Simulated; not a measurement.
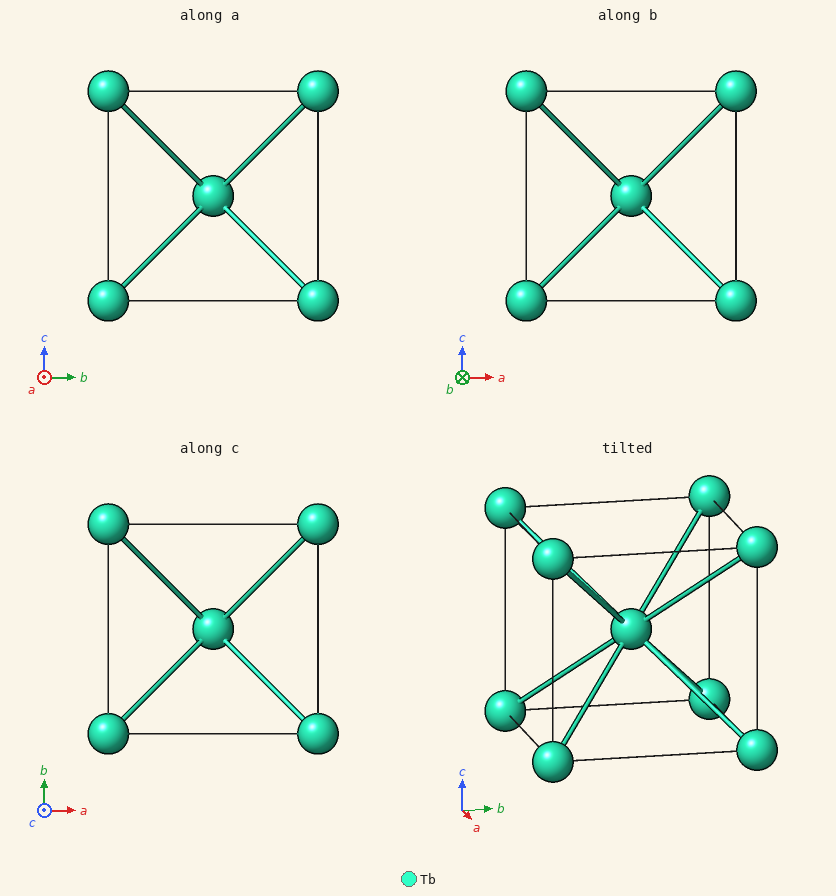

Ball-and-stick drawing of the structure, looking along the a axis, along the b axis, along the c axis and slightly off an axis. Thin lines show the conventional unit cell, with boundary atoms drawn in all their periodic places.

Lattice parameters: a = 4.004 Å, b = 4.004 Å, c = 4.004 Å, α = 90.00°, β = 90.00°, γ = 90.00°. Put a along x and b in the xy plane.

Question: Record the structure as a POSCAR file.

Answer:
```
Tb
1.0
     4.004    0.000    0.000
     0.000    4.004    0.000
     0.000    0.000    4.004
Tb
2
Direct
  0.0000 0.0000 0.0000
  0.5000 0.5000 0.5000
```

The cell started as a structure type filled with this element by a generator (whether the element takes this form wasn't checked). Earlier steps of the study may have refined or changed the cell and positions. It went into a calculation with the program.

The PBE+U single point behind this took 1.3 s of wall time on 4 threads (processor not recorded). The program was a development build.
